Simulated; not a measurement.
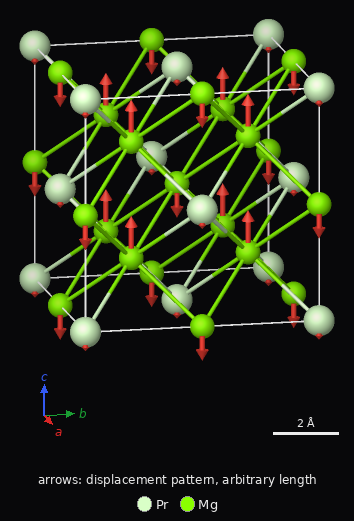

One vibrational mode of crystalline PrMg₃ (a generated structure) at the zone centre. Displacements are drawn as red arrows; their common scale and sign are arbitrary. The picture is a ball-and-stick view of the conventional cell (4 times the calculation's cell), seen slightly off an axis. Lengths and directions refer to the drawn axes.

Theory: DFT PBE, scalar-relativistic, plane waves, PAW; 4f electrons in the core of a trivalent norm-conserving potential. (plane-wave cutoff 660 eV; k-point mesh 12 × 12 × 12; occupations fermi dirac; smearing width 0.15 eV; no spin polarisation)

The frequencies depend somewhat on the k-mesh and the smearing.

Question: Describe the mode and give its frequency.

Answer: This is the T₁u mode (triply degenerate; one member of the set is drawn) at 227 cm⁻¹, the highest optical level, infrared-active by symmetry. The Mg (8c) sublattice moves against the Mg (4b) and Pr sublattices, along c; the kinetic energy is shared as Mg 91 %, Pr 9 %. The crystal is a metal, so free carriers screen the infrared response.

Time and hardware: the PBE phonon run behind this took 17 min (wall time) on one thread of Intel Xeon at 2.5 GHz (Skylake/Cascade Lake), with a peak memory of 2 GiB. Command: `dft run input.yaml --threads 1 --pin off --max-ram 2560MiB --backend cpu --events-out ev --progress --plain --runs-dir out`. The host was shared, so the time is rough. The program was a development build.
